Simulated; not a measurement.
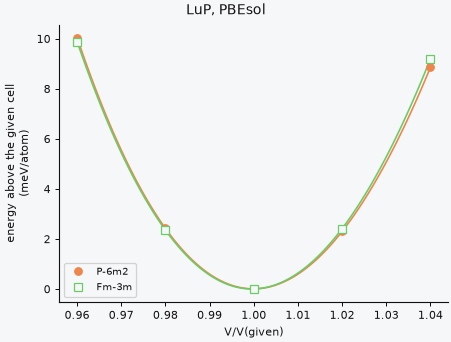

The picture above shows the energy above the given cell against V/V(given), with one curve for each structure, for LuP. Each energy curve has its own zero, so the curves don't rank the structures.

Calculation: plane-wave density functional theory, PAW datasets, Gaussian smearing 0.05 eV: equation of state, the given cell scaled in volume with shape and atoms relaxed at each volume (as far as symmetry leaves them free); third-order Birch-Murnaghan fit. Level: PBEsol, no spin polarisation.

```json
{"setting": "PAW set", "value": "soft_2"}
{"setting": "wave cutoff", "value": "420 eV"}
```

Settings that differ: P-6m2: k mesh 10×10×8; Fm-3m: k mesh 10×10×10; V(given) differs: P-6m2 21.08 Å³/atom, Fm-3m 20.22 Å³/atom.

Give the values behind the plot as a table.

P-6m2:
```
V/V(given)  energy above the given cell (meV/atom)
      0.96                                   10.04
      0.98                                    2.42
      1.00                                    0.00
      1.02                                    2.30
      1.04                                    8.86
```

Fm-3m:
```
V/V(given)  energy above the given cell (meV/atom)
      0.96                                    9.88
      0.98                                    2.35
      1.00                                    0.00
      1.02                                    2.41
      1.04                                    9.20
```

Wall times with 2 atoms in the input, where recorded: PBEsol single point (6 runs), 1 to 15 s each; PBEsol fixed-volume relaxation (4 runs), 14 to 15 s each. They ran on 4 threads (processor not recorded). Each time covers all that its run computed. The program was a development build.
